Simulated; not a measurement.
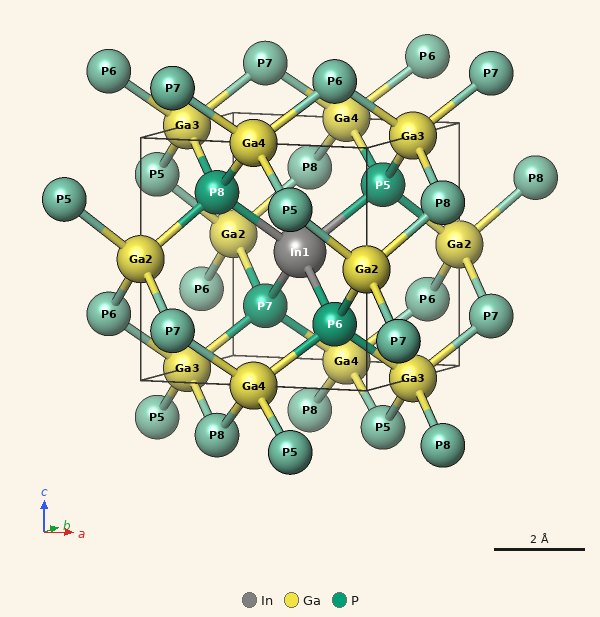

The input geometry (ball-and-stick view of the cell of the calculation, seen slightly off an axis; neighbours outside the cell are drawn fainter; atoms are numbered from 1 in the order of the input).

## Geometry relaxation of InGa₃P₄

InGa₃P₄ (P-43m, 8 atoms in the cell), computed with DFT PBE, scalar-relativistic, plane waves, PAW, no spin polarisation.

The structure was made by a generator, so it may or may not be a known phase. Figures and captions count atoms from 1; the log counts them from 0 in places.

## What the program printed
```
Warning: output.stress: scf.convergence.dr2_threshold = 1e-7 eV (the SCF's general default) is looser than the 8e-10 eV advised for a printed stress (1e-10 eV for each atom of the cell: 8). What an SCF threshold leaves in a stress goes as its square root, and in the free energy as the threshold itself, and one threshold admits the most on a small cell: of the crystals measured, under no hybrid functional and no lock of the moments, on runs that ended without the residual-converged pass, on stresses that held no estimate of that error, the worst erred by over 100 MPa in a component at 1e-7 eV an atom and by under 5 at 1e-10. Every solve of this run answers to scf.convergence.dr2_threshold, and the tensor of one is reported: a single SCF on the reported geometry and on this run's grids (its basis.xc_grid and basis.ecutrho_ratio typed), with scf.convergence.dr2_threshold at 8e-10 eV or tighter, prints it and tightens no other solve. Else set scf.convergence.dr2_threshold to 8e-10 eV or tighter. The threshold is an SCF's pass mark: one that does not reach it within its budget of iterations ends unconverged, or closes short of it on a stop that the run arms, and scf.convergence.dr2_threshold's page says what that costs each kind of run
Engine: dft, aarch64-unknown-linux-gnu
Pseudopotentials: kind: paw
Pseudopotential: In, paw, valence charge 13, recommended cutoff 420 eV (normal), In.paw
Pseudopotential: Ga, paw, valence charge 13, recommended cutoff 420 eV (normal), Ga.paw
Pseudopotential: P, paw, valence charge 5, recommended cutoff 420 eV (normal), P.paw
Functional definition: PBE
  parameter kappa = 0.804
  parameter beta = 0.06672455060314922
  exchange = pbe_x(kappa = kappa, mu = beta*pi^2/3)
  correlation = pbe_c(beta = beta)
Crystal: 8 atoms, lattice volume = 161.606 Å³
Basis set: ecut = 420 eV, 3119 PW (Γ), exchange–correlation on 80×80×80 points (8 copies of the dense FFT grid, shifted against one another)
Bands: 44, of which v1, the nominal top of the filled ones, is band 36 counted from 1 (35 counted from 0)
Symmetry: 24 space group operations
Space group: P-43m (ITA 215), of the structure as read, at distance tolerance 5.4e-5 Å
k-points: 20 of 216 (time reversal used)
Non-local potential: In, projectors of the file, l = 0: 2, l = 1: 2, l = 2: 2, l = 3: 2
Non-local potential: Ga, projectors of the file, l = 0: 2, l = 1: 2, l = 2: 3, l = 3: 1
Non-local potential: P, projectors of the file, l = 0: 2, l = 1: 2, l = 2: 2
PAW form: soft (Blöchl's): semilocal exchange-correlation on the pseudo side does not see the compensation charge
PAW one-centre angular grid: In, 590 points (default); XC on 64 Gauss nodes
PAW one-centre angular grid: Ga, 590 points (default); XC on 64 Gauss nodes
PAW one-centre angular grid: P, 110 points (default); XC on 64 Gauss nodes
Initial density: superposition of atomic densities (neutral atoms: chi_scale 0, normalization atom), corrected by the library's trained network
Initial wavefunctions: pseudopotential atomic-orbital guess
Functional: x = pbe(κ = 0.804, μ = 0.2195149727645171), c = pbe(β = 0.06672455060314922)
SCF iter   1: F=—  HF=-19972.143521 eV  |F-HF|=—  |Δ(HF+E_count)|=         —  Δρ=1.44e-3  dr2=5.48e-3  ethr=1.77e-3  ⟨swp⟩=9.9  Hψ=4281  notcnv=0
preconditioner: auto → Resta (q_TF=auto, 2.384 Å⁻¹)  ε∞=4.2  [insulator: Δε(μ)=1.419 eV  Ē_g=13.964 eV  σ=0.020 eV  W_gap=1.00  n_scr=32 (ndim 8)  ℏωp=24.8 eV  f_vac=0.009  D(μ)=0.00/eV (n_scr^D=0)  ε∞_Penn≈4.2]
SCF iter   2: F=—  HF=-19972.135534 eV  |F-HF|=—  |Δ(HF+E_count)|=   7.99e-3  Δρ=1.10e-3  dr2=1.64e-3  ethr=7.62e-6  ⟨swp⟩=2.8  Hψ=1977  notcnv=0  defer=55
SCF iter   3: F=—  HF=-19972.135185 eV  |F-HF|=—  |Δ(HF+E_count)|=   3.49e-4  Δρ=4.23e-4  dr2=4.14e-4  ethr=2.27e-6  ⟨swp⟩=2.2  Hψ=1495  notcnv=0  defer=55
SCF iter   4: F=—  HF=-19972.135240 eV  |F-HF|=—  |Δ(HF+E_count)|=   5.52e-5  Δρ=1.58e-4  dr2=7.01e-5  ethr=5.75e-7  ⟨swp⟩=2.0  Hψ=1018  notcnv=0  defer=55
SCF iter   5: F=—  HF=-19972.135276 eV  |F-HF|=—  |Δ(HF+E_count)|=   3.55e-5  Δρ=7.17e-5  dr2=8.16e-6  ethr=9.74e-8  ⟨swp⟩=2.1  Hψ=1198  notcnv=0  defer=55
SCF iter   6: F=-19972.135286 eV  HF=-19972.135286 eV  |F-HF|=2.33e-7  |Δ(HF+E_count)|=   9.87e-6  Δρ=1.52e-5  dr2=4.99e-7  ethr=3.47e-9  ⟨swp⟩=17.1  Hψ=8398  notcnv=0
SCF 1 converged in 6 iterations: F = -19972.135286 eV  dr2 = 4.99e-7
  greatest PAW one-centre occupation: 0.994 electrons in one spin orbital (limit 2), on the Ga atom at site 3 (counted from 0), in its partial waves of l = 2
relax step   1: F+E_penalty+E_count = -19972.13528604 eV  Δ(F+E_penalty+E_count) = +0.000e0 eV  max|allowed force component| = 1.683e-2 eV/Å  Δτ_max = 0.0000 Å  (6 SCF iters, dr2 threshold 2.50e-6 eV, accepted)
Initial density: handed on by an earlier stage of this run
Initial wavefunctions: those handed on with the density
iter 1 solved again at ethr=1.56e-8 eV; its pass at ethr=3.10e-3 eV (dr2=1.13e-5 eV) is discarded
SCF iter   1: F=—  HF=-19972.135394 eV  |F-HF|=—  |Δ(HF+E_count)|=         —  Δρ=1.06e-4  dr2=1.33e-5  ethr=1.56e-8  ⟨swp⟩=3.0  Hψ=2901  notcnv=0  defer=56
preconditioner: auto → Resta (q_TF=auto, 2.384 Å⁻¹)  ε∞=4.2  [insulator: Δε(μ)=1.421 eV  Ē_g=13.957 eV  σ=0.020 eV  W_gap=1.00  n_scr=32 (ndim 8)  ℏωp=24.8 eV  f_vac=0.004  D(μ)=0.00/eV (n_scr^D=0)  ε∞_Penn≈4.2]
SCF iter   2: F=—  HF=-19972.135381 eV  |F-HF|=—  |Δ(HF+E_count)|=   1.35e-5  Δρ=5.78e-5  dr2=3.55e-6  ethr=1.56e-8  ⟨swp⟩=2.2  Hψ=1156  notcnv=0  defer=56
SCF iter   3: F=—  HF=-19972.135381 eV  |F-HF|=—  |Δ(HF+E_count)|=   5.78e-7  Δρ=8.96e-6  dr2=1.23e-7  ethr=4.93e-9  ⟨swp⟩=2.0  Hψ=1038  notcnv=0  defer=56
SCF iter   4: F=-19972.135381 eV  HF=-19972.135381 eV  |F-HF|=3.27e-8  |Δ(HF+E_count)|=   7.57e-8  Δρ=4.52e-6  dr2=2.49e-8  ethr=1.39e-10  ⟨swp⟩=15.1  Hψ=6478  notcnv=0
SCF 2 converged in 4 iterations: F = -19972.135381 eV  dr2 = 2.49e-8
  greatest PAW one-centre occupation: 0.994 electrons in one spin orbital (limit 2), on the Ga atom at site 1 (counted from 0), in its partial waves of l = 2
relax step   2: F+E_penalty+E_count = -19972.13538146 eV  Δ(F+E_penalty+E_count) = -9.542e-5 eV  max|allowed force component| = 4.223e-3 eV/Å  Δτ_max = 0.0022 Å  (4 SCF iters, accepted)
```

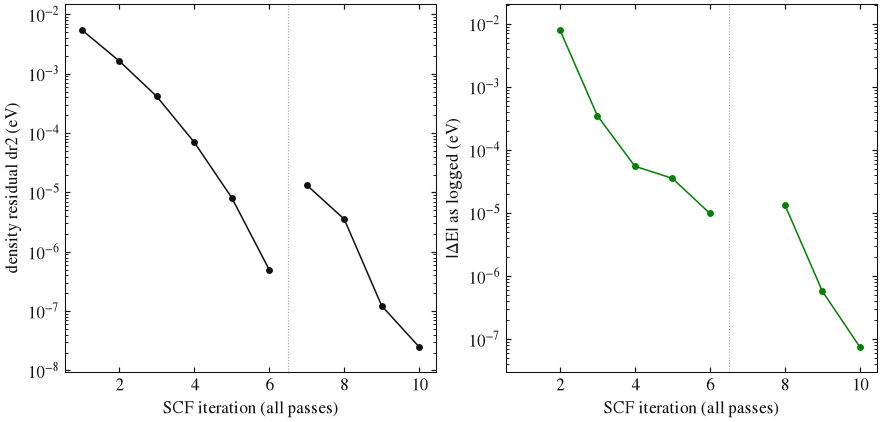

Convergence of the self-consistent field: density residual dr2 and size of the energy change against the SCF iteration. The dotted lines part the SCF passes of the relaxation: geometry steps, rejected trials and re-solves on a re-selected basis. The passes take 6 and 4 iterations.

```
SCF converged after 4 iterations
Free energy (F): -19972.135381 eV
Harris-Foulkes:  -19972.135381 eV  (|F-HF|=3.27e-8)
Internal energy: -19972.135381 eV  (E = F + TS)
E sigma→0 (E₀):  -19972.135381 eV
Fermi energy:    8.568272 eV
--- Per-component energies (eV) ---
  E_band       = -180.703731
  E_kinetic    = 880.339508
  E_local      = -7866.229445  (includes V_loc(G=0)·N_el)
  E_nonlocal   = 1778.642278
  E_hartree    = 3558.107036
  E_xc         = -672.665833
  E_vxc        = -521.904344  (∫ρ·V_xc dr)
  E_paw        = -12399.607773  (= ΣΔE_a)
  E_vpaw       = -1567.756689  (= ΣTr[D̂ρ^β])
  E_aug_tail   = -0.000311  (compensation charges beyond the density's cutoff)
  E_ewald      = -5250.720841
  E_smearing   = -0.000000  (= −TS)
  E_closure    = 0.000000  (closes the sum)
  Σ components = -19972.135381   (vs F -19972.135381, Δ=0.00e0)
--- Forces (eV/Å), atoms counted from 1 ---
  atom   1  In    -0.00000000     0.00000000    -0.00000000
  atom   2  Ga    -0.00000000     0.00000000     0.00000000
  atom   3  Ga    -0.00000000     0.00000000    -0.00000000
  atom   4  Ga    -0.00000000    -0.00000000     0.00000000
  atom   5  P     -0.00422343    -0.00422343    -0.00422343
  atom   6  P     -0.00422343     0.00422343     0.00422343
  atom   7  P      0.00422343    -0.00422343     0.00422343
  atom   8  P      0.00422343     0.00422343    -0.00422343
  max |Σ_I F_I| component: 1.17e-16 eV/Å
--- Stress (GPa, compression-positive) ---
        8.320929      -0.000000       0.000000
       -0.000000       8.320929      -0.000000
        0.000000      -0.000000       8.320929
  P = ⅓ Tr σ = 8.3209 GPa (83.209 kbar)
--- Band table (eV; the first three rows and the last of 20) ---
  k-point 0: bands = ["-6.9267", "-6.9267", "-6.9267", "-6.7967", "-6.7967", "-6.7967", "-6.7440", "-6.7440", "-6.7440", "-6.7386", "-6.7350", "-6.7350", "-6.6902", "-6.6842", "-6.6842", "-6.3901", "-6.3901", "-6.3901", "-6.2310", "-6.2310", "-4.8332", "-1.7327", "-1.7327", "-1.7327", "0.8291", "0.8291", "1.5947", "4.9751", "4.9751", "4.9751", "5.1257", "5.1257", "5.1257", "7.8572", "7.8572", "7.8572", "9.2790", "9.4498", "9.4498", "9.4498", "9.8569", "9.8569", "10.0017", "11.8236"]
  k-point 1: bands = ["-6.9219", "-6.9219", "-6.9205", "-6.8066", "-6.7942", "-6.7942", "-6.7499", "-6.7499", "-6.7453", "-6.7346", "-6.7338", "-6.7310", "-6.6924", "-6.6868", "-6.6838", "-6.3953", "-6.3953", "-6.3949", "-6.2312", "-6.2305", "-4.7060", "-2.1764", "-1.7048", "-1.7048", "0.8648", "1.1724", "1.8884", "4.7663", "4.7940", "4.7940", "4.8275", "5.1973", "5.1973", "7.0431", "7.5527", "7.5527", "9.4303", "9.7631", "9.9496", "9.9496", "10.3184", "10.3549", "10.7029", "11.5040"]
  k-point 2: bands = ["-6.9115", "-6.9115", "-6.9042", "-6.8295", "-6.7880", "-6.7880", "-6.7639", "-6.7639", "-6.7467", "-6.7318", "-6.7254", "-6.7227", "-6.6982", "-6.6937", "-6.6831", "-6.4058", "-6.4058", "-6.4035", "-6.2315", "-6.2296", "-4.3385", "-2.9797", "-1.6476", "-1.6476", "0.9420", "1.4784", "2.9067", "4.3100", "4.3970", "4.4183", "4.4183", "5.5344", "5.5344", "5.7014", "6.8837", "6.8837", "9.6070", "10.3817", "10.9600", "11.2185", "11.2185", "11.5395", "11.5868", "11.7437"]
  k-point 19: bands = ["-6.8970", "-6.8864", "-6.8864", "-6.8864", "-6.7889", "-6.7889", "-6.7889", "-6.7819", "-6.7819", "-6.7043", "-6.7043", "-6.7043", "-6.7008", "-6.7008", "-6.7008", "-6.4220", "-6.4220", "-6.4220", "-6.2210", "-6.2210", "-2.6625", "-2.6625", "-2.6625", "-2.6148", "1.0595", "1.0595", "1.0595", "1.3526", "6.3670", "6.3670", "6.5816", "6.5816", "6.5816", "7.0157", "7.0157", "7.0157", "9.4696", "9.4696", "9.4696", "10.0470", "12.3064", "12.3064", "12.3064", "12.6873"]
--- Relaxed structure (2 steps of the walk, 2 accepted, 0 SCFs on fresh bases) ---
  F+E_penalty+E_count = -19972.13538146 eV   max|allowed force component| = 4.223e-3 eV/Å
  atoms:
    - { symbol: In, position: [0.49999999999999994, 0.49999999999999994, 0.49999999999999994] }
    - { symbol: Ga, position: [9.952391286272327e-21, 9.952391286272372e-21, 0.49999999999999994] }
    - { symbol: Ga, position: [9.952391286272321e-21, 0.49999999999999994, 4.976195643136181e-21] }
    - { symbol: Ga, position: [0.49999999999999994, 9.952391286272362e-21, 4.976195643136181e-21] }
    - { symbol: P, position: [0.7607174422546374, 0.7607174422546374, 0.7607174422546374] }
    - { symbol: P, position: [0.7607174422546374, 0.23928255774536245, 0.23928255774536245] }
    - { symbol: P, position: [0.23928255774536245, 0.7607174422546374, 0.23928255774536245] }
    - { symbol: P, position: [0.23928255774536245, 0.23928255774536245, 0.7607174422546374] }
```

## Trajectory as extended XYZ (Å, eV, eV/Å), 2 frames, from step=1 to step=2
```
8
Lattice="5.4469 0.0000 0.0000 0.0000 5.4469 0.0000 0.0000 0.0000 5.4469" Properties=species:S:1:pos:R:3:forces:R:3 step=1 energy=-19972.13529
In    2.7235    2.7235    2.7235    0.0000   0.0000   0.0000
Ga    0.0000    0.0000    2.7235    0.0000   0.0000   0.0000
Ga    0.0000    2.7235    0.0000    0.0000   0.0000   0.0000
Ga    2.7235    0.0000    0.0000    0.0000   0.0000   0.0000
P     4.1423    4.1423    4.1423    0.0168   0.0168   0.0168
P     4.1423    1.3046    1.3046    0.0168  -0.0168  -0.0168
P     1.3046    4.1423    1.3046   -0.0168   0.0168  -0.0168
P     1.3046    1.3046    4.1423   -0.0168  -0.0168   0.0168
8
Lattice="5.4469 0.0000 0.0000 0.0000 5.4469 0.0000 0.0000 0.0000 5.4469" Properties=species:S:1:pos:R:3:forces:R:3 step=2 energy=-19972.13538
In    2.7235    2.7235    2.7235    0.0000   0.0000   0.0000
Ga    0.0000    0.0000    2.7235    0.0000   0.0000   0.0000
Ga    0.0000    2.7235    0.0000    0.0000   0.0000   0.0000
Ga    2.7235    0.0000    0.0000    0.0000   0.0000   0.0000
P     4.1436    4.1436    4.1436   -0.0042  -0.0042  -0.0042
P     4.1436    1.3034    1.3034   -0.0042   0.0042   0.0042
P     1.3034    4.1436    1.3034    0.0042  -0.0042   0.0042
P     1.3034    1.3034    4.1436    0.0042   0.0042  -0.0042
```

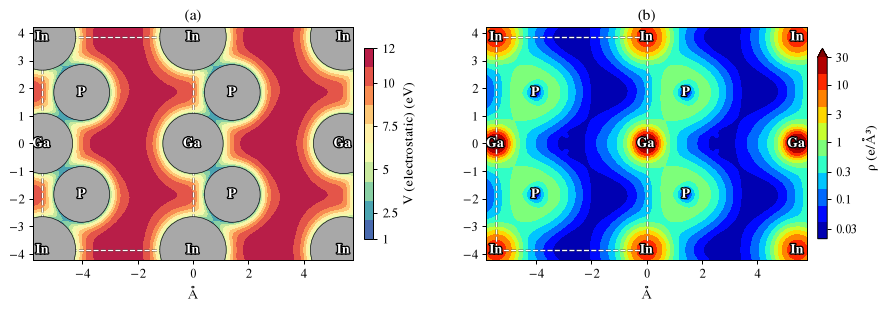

(a) electrostatic potential (local pseudopotential plus Hartree) felt by an electron; (b) valence charge density (pseudo) on the (11̄0) plane of the conventional cell. Grey discs, where drawn, cover atomic cores. The section cuts through In, Ga and P sites. Ga–P (2.33 Å): ρ is about 0.57 e/Å³ halfway. In–P (2.46 Å): ρ is about 0.52 e/Å³ halfway. The density dies away to nearly zero in the voids. Outside the cores the potential energy rises away from the atoms and is highest about 2.2 Å from the nearest atoms; outside the discs it spans about 11 eV, and its zero is arbitrary. Core electrons are frozen (PAW), so the fields are smoothed inside the atomic spheres.

This output came from the following input.

## Input
```yaml
crystal:
  lattice:
    - [5.4469430577, 0.0, 0.0]
    - [0.0, 5.4469430577, 0.0]
    - [0.0, 0.0, 5.4469430577]
  atoms:
    - { symbol: In, position: [0.5, 0.5, 0.5] }
    - { symbol: Ga, position: [0.0, 0.0, 0.5] }
    - { symbol: Ga, position: [0.0, 0.5, 0.0] }
    - { symbol: Ga, position: [0.5, 0.0, 0.0] }
    - { symbol: P, position: [0.7604870636, 0.7604870636, 0.7604870636] }
    - { symbol: P, position: [0.7604870636, 0.2395129364, 0.2395129364] }
    - { symbol: P, position: [0.2395129364, 0.7604870636, 0.2395129364] }
    - { symbol: P, position: [0.2395129364, 0.2395129364, 0.7604870636] }
basis:
  ecutwfc: 420
kpoints:
  mp_grid: { grid: [6, 6, 6] }
hamiltonian:
  xc: pbe
scf:
  occupations: { method: gaussian, width: 0.02 }
output:
  forces: true
  stress: true
  eigenvalues: true
  write_density: true
  write_potential: true
  elf: true
  volumetric_format: npy
relax:
  adjacent_minimum: "off"
  f_tol: 0.01
  max_steps: 30
```

Run as:
```bash
dft run input.yaml --threads 4 --pin off --max-ram 8192MiB --backend cpu --events-out ev --progress --plain --runs-dir out
```

## Summary

| quantity | value |
| --- | --- |
| outcome | converged |
| space group (tolerance 0.01 Å) | P-43m (215) |
| electrons treated | 72 |
| free energy | −19972.1354 eV |
| Fermi energy | 8.568 eV |
| gap on the k-point mesh | 1.42 eV |
| pressure | 8.32 GPa |
| final volume | 161.61 Å³ |
| largest force (length of the vector) at the end | 0.007 eV/Å |
| final cell | a = 5.447 Å, b = 5.447 Å, c = 5.447 Å, α = 90.00°, β = 90.00°, γ = 90.00° |
| hardware | 4 threads of Arm Neoverse V2, 24 GiB of memory available, shared host |
| wall time | 8.5 s (CPU time 33 s) |
| peak memory | 0.52 GiB |

Warnings of the run: the SCF threshold is looser than advised for the printed stress. The cell is under a pressure of 8.3 GPa at this level, so it is not at its equilibrium volume.
